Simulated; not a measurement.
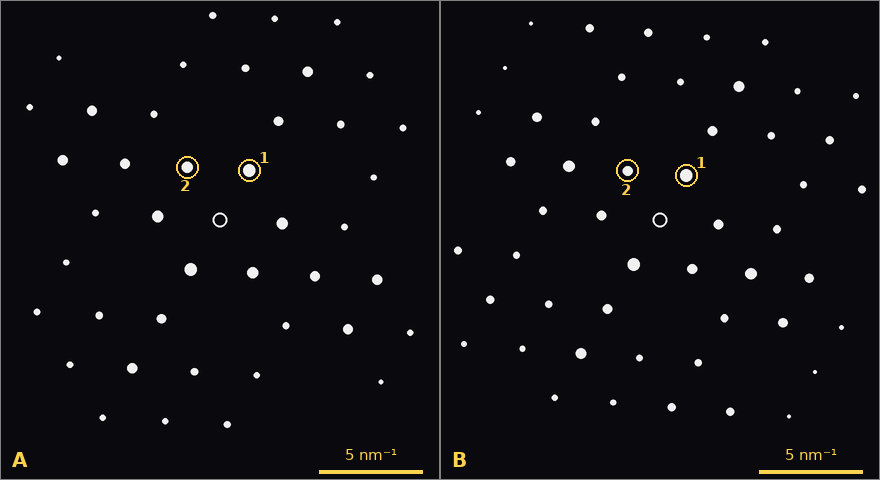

Kinematic electron diffraction patterns (120 kV, B = 0.5 Å², same scale) along [101] of the run's own cell, for the start and the end of one relaxation of InSe with DFT r2SCAN, scalar-relativistic, plane waves, PAW. k mesh 12×12×6. The start is a generated model structure, and the relaxation ends in the nearest stationary point of its symmetry, not necessarily the ground state. Spot 1 is 0 -1 0 and spot 2 is 1 -1 -1 in both.

Start structure:

```yaml
crystal:
  lattice:
    - [4.59349, 0.00000, 0.00000]
    - [-2.29675, 3.97808, 0.00000]
    - [0.00000, 0.00000, 7.35632]
  atoms:
    - { symbol: In, position: [0.33333, 0.66667, 0.00000] }
    - { symbol: In, position: [0.66667, 0.33333, 0.50000] }
    - { symbol: Se, position: [0.33333, 0.66667, 0.38210] }
    - { symbol: Se, position: [0.66667, 0.33333, 0.88210] }
```

Which pattern belongs to the start structure, and which to the relaxed one?

B is the start: its cell gives d(1) = 3.978 Å, d(2) = 3.499 Å and an angle of 63.9°. A is the relaxed structure, with d(1) = 3.578 Å (-10.0 %), d(2) = 3.299 Å (-5.7 %) and 62.5°.

Name reflections whose intensity changes strongly on relaxation.

2 -1 -2 goes from 77 to 41 % of the strongest spot; 2 -3 -2 goes from 9.2 to 4.5 % of the strongest spot; 2 0 -2 goes from 16 to 8 % of the strongest spot.

Summarise the relaxation behind the change.

The volume changed by -6.3 % to 31.50 Å³ an atom; with the mean shift removed, the atoms moved by up to 0.19 Å relative to the cell; the space group stayed P6_3mc (No. 186); the free energy fell by 72 meV an atom. Relaxed cell: a = 4.132 Å, b = 4.132 Å, c = 8.521 Å, α = 90.00°, β = 90.00°, γ = 120.00°.

The r2SCAN cell relaxation behind this (4 atoms in its input) took 15 min of wall time on one thread of Arm Neoverse V2, with a peak memory of 0.9 GiB. Command: `dft run input.yaml --threads 1 --pin off --max-ram 3072MiB --backend cpu --events-out ev --progress --plain --runs-dir out`. The host was shared with other jobs. The program was a development build.
